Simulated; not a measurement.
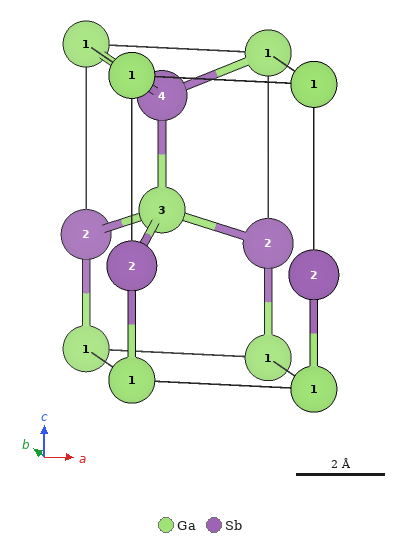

Figure 1. The structure (ball-and-stick view of the cell of the calculation, seen slightly off an axis; atoms are numbered from 1 in the order of the input). Near neighbours in the crystal (not all of them lie inside the picture): Ga has 4 Sb at 2.65 Å; Sb has 4 Ga at 2.65 Å.

Single-point calculation, with input and output: GaSb

The run: single-point calculation of GaSb (P6₃mc, 4 atoms in the cell). Method and program: DFT PBE, scalar-relativistic, plane waves, PAW, no spin polarisation.

The structure was built on a prototype by a generator; it need not be a known phase. Figures and captions count atoms from 1; the log counts them from 0 in places.

**Log**
```
Engine: dft, aarch64-unknown-linux-gnu
Pseudopotentials: kind: paw
Pseudopotential: Ga, paw, valence charge 13, recommended cutoff 420 eV (normal), Ga.paw
Pseudopotential: Sb, paw, valence charge 15, recommended cutoff 420 eV (normal), Sb.paw
Functional definition: PBE
  parameter kappa = 0.804
  parameter beta = 0.06672455060314922
  exchange = pbe_x(kappa = kappa, mu = beta*pi^2/3)
  correlation = pbe_c(beta = beta)
Crystal: 4 atoms, lattice volume = 114.498 Å³
Basis set: ecut = 420 eV, 2249 PW (Γ), exchange–correlation on 60×60×96 points (8 copies of the dense FFT grid, shifted against one another)
Bands: 34, of which v1, the nominal top of the filled ones, is band 28 counted from 1 (27 counted from 0)
Symmetry: 12 space group operations
Space group: P63mc (ITA 186), of the structure as read, at distance tolerance 4.9e-5 Å
k-points: 21 of 144 (time reversal used)
Non-local potential: Ga, projectors of the file, l = 0: 2, l = 1: 2, l = 2: 3, l = 3: 1
Non-local potential: Sb, projectors of the file, l = 0: 2, l = 1: 2, l = 2: 2, l = 3: 2
PAW form: soft (Blöchl's): semilocal exchange-correlation on the pseudo side does not see the compensation charge
PAW one-centre angular grid: Ga, 590 points (default); XC on 64 Gauss nodes
PAW one-centre angular grid: Sb, 590 points (default); XC on 64 Gauss nodes
Initial density: superposition of atomic densities (neutral atoms: chi_scale 0, normalization atom), corrected by the library's trained network
Initial wavefunctions: pseudopotential atomic-orbital guess
Functional: x = pbe(κ = 0.804, μ = 0.2195149727645171), c = pbe(β = 0.06672455060314922)
SCF iter   1: F=—  HF=-20535.563541 eV  |F-HF|=—  |Δ(HF+E_count)|=         —  Δρ=1.16e-3  dr2=1.56e-3  ethr=1.77e-3  ⟨swp⟩=6.1  Hψ=2936  notcnv=0
preconditioner: auto → Kerker (q_TF=auto, 2.422 Å⁻¹)  [metal: Δε(μ)=0.053 eV  Ē_g=13.832 eV  σ=0.100 eV  W_gap=0.29  n_scr=22 (ndim 8)  ℏωp=20.8 eV  f_vac=0.084  D(μ)=0.30/eV (n_scr^D=0)]
SCF iter   2: F=—  HF=-20535.560661 eV  |F-HF|=—  |Δ(HF+E_count)|=   2.88e-3  Δρ=7.25e-4  dr2=9.52e-4  ethr=2.78e-6  ⟨swp⟩=2.0  Hψ=1471  notcnv=0
SCF iter   3: F=—  HF=-20535.560674 eV  |F-HF|=—  |Δ(HF+E_count)|=   1.31e-5  Δρ=4.39e-4  dr2=4.12e-4  ethr=1.70e-6  ⟨swp⟩=2.0  Hψ=925  notcnv=0
SCF iter   4: F=—  HF=-20535.560828 eV  |F-HF|=—  |Δ(HF+E_count)|=   1.54e-4  Δρ=2.46e-4  dr2=5.70e-5  ethr=7.36e-7  ⟨swp⟩=2.1  Hψ=1276  notcnv=0
SCF iter   5: F=—  HF=-20535.560805 eV  |F-HF|=—  |Δ(HF+E_count)|=   2.36e-5  Δρ=1.21e-4  dr2=1.46e-5  ethr=1.02e-7  ⟨swp⟩=2.0  Hψ=1276  notcnv=0
SCF iter   6: F=—  HF=-20535.560811 eV  |F-HF|=—  |Δ(HF+E_count)|=   5.99e-6  Δρ=3.40e-5  dr2=2.06e-6  ethr=2.61e-8  ⟨swp⟩=2.0  Hψ=1058  notcnv=0
SCF iter   7: F=-20535.560812 eV  HF=-20535.560812 eV  |F-HF|=2.24e-9  |Δ(HF+E_count)|=   1.31e-6  Δρ=8.95e-6  dr2=6.37e-8  ethr=1.79e-10  ⟨swp⟩=7.6  Hψ=3545  notcnv=0
SCF 1 converged in 7 iterations: F = -20535.560812 eV  dr2 = 6.37e-8
  greatest PAW one-centre occupation: 0.995 electrons in one spin orbital (limit 2), on the Sb atom at site 1 (counted from 0), in its partial waves of l = 2
```

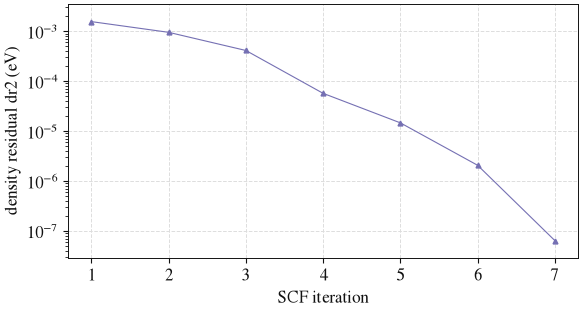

Figure 2. Convergence of the self-consistent field: density residual dr2 against the SCF iteration. The residual falls at every step.

```
SCF converged after 7 iterations
Free energy (F): -20535.560812 eV
Harris-Foulkes:  -20535.560812 eV  (|F-HF|=2.24e-9)
Internal energy: -20535.559342 eV  (E = F + TS)
E sigma→0 (E₀):  -20535.560077 eV
Entropy (-TS):   -0.001469 eV (-0.367 meV/atom)
Fermi energy:    7.829273 eV
--- Per-component energies (eV) ---
  E_band       = -521.737475
  E_kinetic    = 646.409237
  E_local      = -7842.249931  (includes V_loc(G=0)·N_el)
  E_nonlocal   = 1574.555992
  E_hartree    = 3610.933285
  E_xc         = -414.800318
  E_vxc        = -308.164369  (∫ρ·V_xc dr)
  E_paw        = -13129.829080  (= ΣΔE_a)
  E_vpaw       = -1814.169886  (= ΣTr[D̂ρ^β])
  E_aug_tail   = -0.000223  (compensation charges beyond the density's cutoff)
  E_ewald      = -4980.578303
  E_smearing   = -0.001469  (= −TS)
  E_closure    = 0.000000  (closes the sum)
  Σ components = -20535.560812   (vs F -20535.560812, Δ=0.00e0)
--- Forces (eV/Å), atoms counted from 1 ---
  atom   1  Ga     0.00000000    -0.00000000    -0.01431673
  atom   2  Sb     0.00000000    -0.00000000     0.01432337
  atom   3  Ga     0.00000000     0.00000000    -0.01431673
  atom   4  Sb    -0.00000000     0.00000000     0.01432337
  max |Σ_I F_I| component: 1.33e-5 eV/Å
--- Stress (GPa, compression-positive) ---
        2.068101      -0.000000       0.000000
       -0.000000       2.068101       0.000000
        0.000000      -0.000000       2.813731
  P = ⅓ Tr σ = 2.3166 GPa (23.166 kbar)
--- Band table (eV; the first three rows and the last of 21) ---
  k-point 0: bands = ["-21.0458", "-21.0452", "-21.0410", "-21.0410", "-21.0397", "-21.0397", "-21.0243", "-21.0243", "-21.0219", "-21.0219", "-7.3272", "-7.2977", "-7.2951", "-7.2951", "-7.2862", "-7.2862", "-7.2503", "-7.2503", "-7.2464", "-7.2464", "-3.7748", "-2.1259", "1.3559", "6.4957", "6.4957", "7.6528", "7.8003", "7.8003", "7.8558", "7.8600", "10.3079", "10.3079", "10.7693", "12.1865"]
  k-point 1: bands = ["-21.0457", "-21.0453", "-21.0409", "-21.0409", "-21.0399", "-21.0399", "-21.0239", "-21.0239", "-21.0223", "-21.0223", "-7.3230", "-7.3021", "-7.2940", "-7.2940", "-7.2877", "-7.2877", "-7.2496", "-7.2496", "-7.2468", "-7.2468", "-3.6131", "-2.5104", "2.0726", "5.6797", "6.6389", "6.6389", "7.5330", "7.5330", "8.0395", "9.0054", "10.5766", "10.5766", "11.0836", "11.8371"]
  k-point 2: bands = ["-21.0455", "-21.0455", "-21.0404", "-21.0404", "-21.0404", "-21.0404", "-21.0231", "-21.0231", "-21.0231", "-21.0231", "-7.3125", "-7.3125", "-7.2911", "-7.2911", "-7.2911", "-7.2911", "-7.2480", "-7.2480", "-7.2480", "-7.2480", "-3.1520", "-3.1520", "3.6866", "3.6866", "7.0318", "7.0318", "7.0318", "7.0318", "8.5444", "8.5444", "11.1710", "11.1710", "11.1710", "11.1710"]
  k-point 20: bands = ["-21.0439", "-21.0439", "-21.0391", "-21.0391", "-21.0390", "-21.0390", "-21.0224", "-21.0224", "-21.0223", "-21.0223", "-7.3332", "-7.3332", "-7.2799", "-7.2799", "-7.2788", "-7.2788", "-7.2506", "-7.2506", "-7.2501", "-7.2501", "-1.5296", "-1.5296", "1.1115", "1.1115", "4.1825", "4.1825", "6.0994", "6.0994", "9.2395", "9.2395", "11.8672", "11.8672", "13.0322", "13.0322"]
```

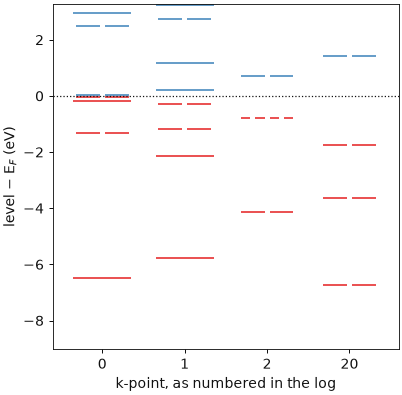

Figure 3. Kohn–Sham levels near the Fermi level (dotted) at the few k-points that the log prints; levels within 0.02 eV of each other stand side by side. Among these points the highest filled and lowest empty levels are 0.06 eV apart, which is the gap on the mesh.

The run was set up as follows.

**The input**
```yaml
crystal:
  lattice:
    - [4.326079, 0.0, 0.0]
    - [-2.16304, 3.746495, 0.0]
    - [0.0, 0.0, 7.064458]
  atoms:
    - { symbol: Ga, position: [0.0, 0.0, 0.0] }
    - { symbol: Sb, position: [0.0, 0.0, 0.375] }
    - { symbol: Ga, position: [0.33333333, 0.66666667, 0.5] }
    - { symbol: Sb, position: [0.33333333, 0.66666667, 0.875] }
basis:
  ecutwfc: 420
kpoints:
  mp_grid: { grid: [6, 6, 4] }
hamiltonian:
  xc: pbe
scf:
  occupations: { method: gaussian, width: 0.1 }
output:
  forces: true
  stress: true
  eigenvalues: true
```

Run as:
```bash
dft run input.yaml --threads 1 --pin off --max-ram 2560MiB --backend cpu --events-out ev --progress --plain --runs-dir out
```

**Results in brief**

```csv
quantity,value
outcome,converged
space group (tolerance 0.01 Å),P6₃mc (186)
electrons treated,56
free energy,−20535.5608 eV
Fermi energy,7.829 eV
gap on the k-point mesh,0.06 eV
pressure,2.32 GPa
largest force (length of the vector),0.014 eV/Å
hardware,"1 thread of Arm Neoverse V1, 24 GiB of memory available, shared host"
wall time,7.7 s
peak memory,0.34 GiB
```
